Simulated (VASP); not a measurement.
**What a change does: single-point calculation on Ta**

System: Ta (P6₃/mmc, 2 atoms in the cell).
Method of run A: Kohn-Sham DFT of a periodic cell, revPBE, VASP PAW PBE potentials, recommended, no spin polarisation (VASP 6.6.1).

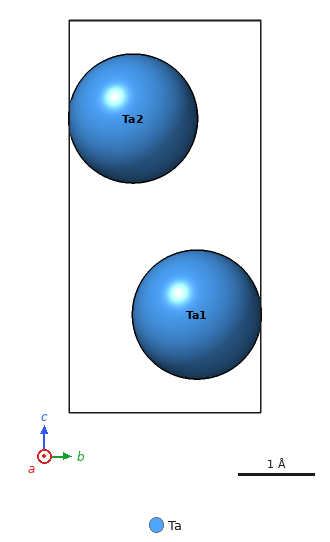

The structure as given in the input (spheres-only view of the cell of the calculation, along the a axis; atoms are numbered from 1 in the order of the input).

INCAR, run A:
```
SYSTEM = Ta
ALGO = Fast
EDIFF = 1E-6
ENCUT = 520
GGA = RE
ISIF = 2
ISMEAR = -1
LASPH = .TRUE.
LCHARG = .FALSE.
LREAL = .FALSE.
LWAVE = .FALSE.
NBANDS = 18
NELM = 60
PREC = Accurate
SIGMA = 0.1
```

KPOINTS, run A:
```
k-points
0
G
  20 20 10
  0 0 0
```

POSCAR, run A:
```
Ta
1.0
    2.9120805103      0.0000000000      0.0000000000
   -1.4560402552      2.5219356998      0.0000000000
    0.0000000000      0.0000000000      5.1686026250
Ta
2
Direct
    0.3333333333      0.6666666667      0.2500000000
    0.6666666667      0.3333333333      0.7500000000
```

Launched with:
```bash
cat potpaw_PBE.64/Ta_pv/POTCAR > POTCAR
mpirun -np 1 vasp_std > vasp.out
```

Hardware: 1 thread of Intel Xeon (Granite Rapids), 64 GiB of memory available, shared host.

OSZICAR and lines of OUTCAR (run A):
```
N       E                     dE             d eps       ncg     rms          rms(c)
DAV:   1     0.170650737035E+03    0.17065E+03   -0.12847E+04  9504   0.126E+03
DAV:   2    -0.189347441881E+02   -0.18959E+03   -0.18653E+03 11738   0.354E+02
DAV:   3    -0.231881070898E+02   -0.42534E+01   -0.41836E+01 11482   0.500E+01
DAV:   4    -0.232202063290E+02   -0.32099E-01   -0.32039E-01 10882   0.453E+00
DAV:   5    -0.232204341489E+02   -0.22782E-03   -0.22780E-03 10706   0.372E-01    0.170E+01
RMM:   6    -0.225325195009E+02    0.68791E+00   -0.69436E-01  9611   0.636E+00    0.825E+00
RMM:   7    -0.223192763820E+02    0.21324E+00   -0.88371E-01 10513   0.666E+00    0.546E-01
RMM:   8    -0.223210185738E+02   -0.17422E-02   -0.47141E-02 11571   0.160E+00    0.485E-01
RMM:   9    -0.223224521864E+02   -0.14336E-02   -0.13338E-02 11704   0.759E-01    0.305E-01
RMM:  10    -0.223219855604E+02    0.46663E-03   -0.36147E-03 10297   0.451E-01    0.108E-01
RMM:  11    -0.223219749096E+02    0.10651E-04   -0.38655E-04 12353   0.165E-01    0.245E-02
RMM:  12    -0.223219845816E+02   -0.96720E-05   -0.83832E-05 12633   0.687E-02    0.178E-02
RMM:  13    -0.223219857876E+02   -0.12060E-05   -0.10707E-05 10534   0.198E-02    0.100E-02
RMM:  14    -0.223219885666E+02   -0.27789E-05   -0.29209E-06  7595   0.111E-02    0.216E-02
RMM:  15    -0.223219872935E+02    0.12731E-05   -0.11294E-06  6318   0.713E-03    0.629E-03
RMM:  16    -0.223219877204E+02   -0.42693E-06   -0.21923E-07  5584   0.306E-03
   1 F= -.22321988E+02 E0= -.22277837E+02  d E =-.883007E-01
[... from OUTCAR:]
  free energy    TOTEN  =       -22.32198772 eV
  energy without entropy =      -22.23368706  energy(sigma->0) =      -22.27783739
 E-fermi :   5.5533     XC(G=0): -12.3004     alpha+bet :-12.6208
  free  energy   TOTEN  =       -22.3219877204 eV
  energy  without entropy=      -22.2336870586  energy(sigma->0) =      -22.27783739
```

The input of run B differs as follows (lines with − go, lines with + come):
```diff
-ALGO = Fast
-EDIFF = 1E-6
+EDIFF = 1E-7
+ALGO = Normal
-k-points
+Automatic mesh
-  20 20 10
+  14 14 7
-    2.9120805103      0.0000000000      0.0000000000
-   -1.4560402552      2.5219356998      0.0000000000
-    0.0000000000      0.0000000000      5.1686026250
+    2.9877525764      0.0000000000      0.0000000000
+   -1.4938762882      2.5874696314      0.0000000000
+    0.0000000000      0.0000000000      5.3029117000
```

How does run B compare with run A?

With the same functional and potentials, run B lies 58.0 meV per atom higher (other lines of the input change too). The pressure goes from 0.18 to −12.05 GPa. The volume per atom goes from 18.98 to 20.50 Å³. The SCF takes 13 iterations against 16. The irreducible k-points go from 264 to 96. The plane waves at Γ go from 1051.0 to 1135.0. On the same kind of shared host run B took about 0.31 times as long.

OSZICAR and lines of OUTCAR (run B):
```
N       E                     dE             d eps       ncg     rms          rms(c)
DAV:   1     0.168869348235E+03    0.16887E+03   -0.12740E+04  3472   0.124E+03
DAV:   2    -0.190413185859E+02   -0.18791E+03   -0.18504E+03  4232   0.349E+02
DAV:   3    -0.231877388276E+02   -0.41464E+01   -0.40696E+01  4292   0.487E+01
DAV:   4    -0.232224195012E+02   -0.34681E-01   -0.34628E-01  3992   0.464E+00
DAV:   5    -0.232226741708E+02   -0.25467E-03   -0.25465E-03  3946   0.389E-01    0.149E+01
DAV:   6    -0.224368092200E+02    0.78586E+00   -0.94976E-01  3854   0.827E+00    0.692E+00
DAV:   7    -0.222078713758E+02    0.22894E+00   -0.76048E-01  4042   0.697E+00    0.583E-01
DAV:   8    -0.222060814846E+02    0.17899E-02   -0.10655E-02  3814   0.855E-01    0.159E-01
DAV:   9    -0.222060461756E+02    0.35309E-04   -0.57905E-04  4024   0.202E-01    0.550E-02
DAV:  10    -0.222060307904E+02    0.15385E-04   -0.36146E-05  4234   0.445E-02    0.752E-03
DAV:  11    -0.222060284663E+02    0.23241E-05   -0.23288E-06  3874   0.106E-02    0.396E-03
DAV:  12    -0.222060273005E+02    0.11658E-05   -0.23172E-07  3182   0.474E-03    0.807E-04
DAV:  13    -0.222060273802E+02   -0.79689E-07   -0.75852E-09  1806   0.795E-04
   1 F= -.22206027E+02 E0= -.22158397E+02  d E =-.952603E-01
[... from OUTCAR:]
  free energy    TOTEN  =       -22.20602738 eV
  energy without entropy =      -22.11076710  energy(sigma->0) =      -22.15839724
 E-fermi :   4.9473     XC(G=0): -11.9168     alpha+bet :-11.6859
  free  energy   TOTEN  =       -22.2060273802 eV
  energy  without entropy=      -22.1107671008  energy(sigma->0) =      -22.15839724
```

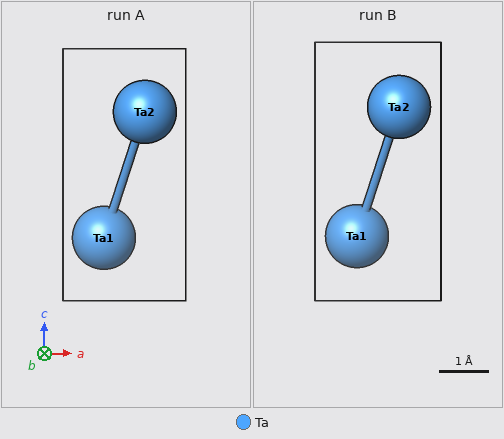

The two input geometries at one scale (ball-and-stick view of the cell of the calculation, along the b axis). No atom moves by more than 0.005 Å relative to the cell. The drawn cell changes as follows: a = b 2.912 → 2.988 Å (+2.6 %), c 5.169 → 5.303 Å (+2.6 %); the volume changes by +8.0 %. Among the contacts that change: Ta1–Ta2 3.083 → 3.163 Å, Ta1–Ta1 2.912 → 2.988 Å.

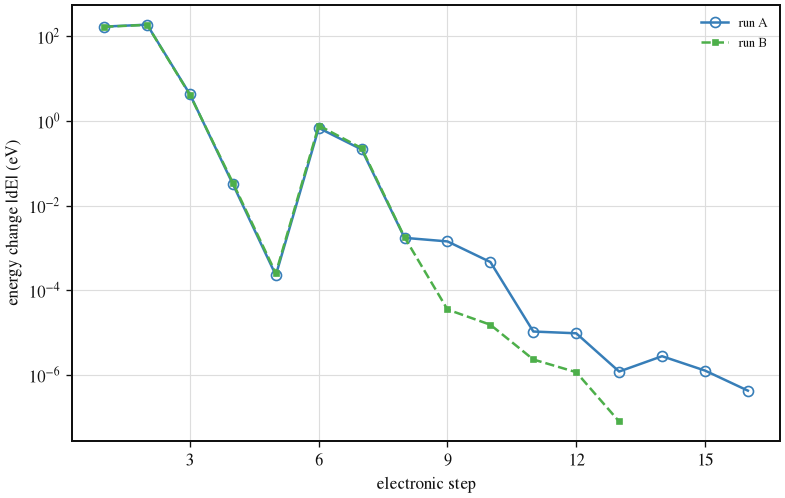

Convergence of the two runs: energy change |dE| against the electronic step. Run A takes 16 steps in all, and run B takes 13.

The two runs side by side:

```csv
quantity,run A,run B
outcome,converged,converged
free energy per atom (eV),−11.1610,−11.1030
"energy per atom, smearing taken to zero (eV)",−11.1389,−11.0792
gap on the mesh (eV),0.00,0.00
pressure (GPa),0.18,−12.05
volume per atom (Å³),18.98,20.50
largest force (eV/Å),0.000,0.000
SCF iterations,16,13
irreducible k-points,264,96
plane waves at Γ,1051,1135
```

For both runs: Spin–orbit coupling is left out, which matters for Ta. For run B: The cell is under a tension of 12.0 GPa at this level, so it is not at its volume of zero pressure.

Of two timed runs behind this (revPBE single point; inputs of 2 atoms), the shorter took 19 s of wall time and the longer 62 s, on one MPI rank of Intel Xeon 6975P-C (Granite Rapids). The machines were shared, so the times are rough.
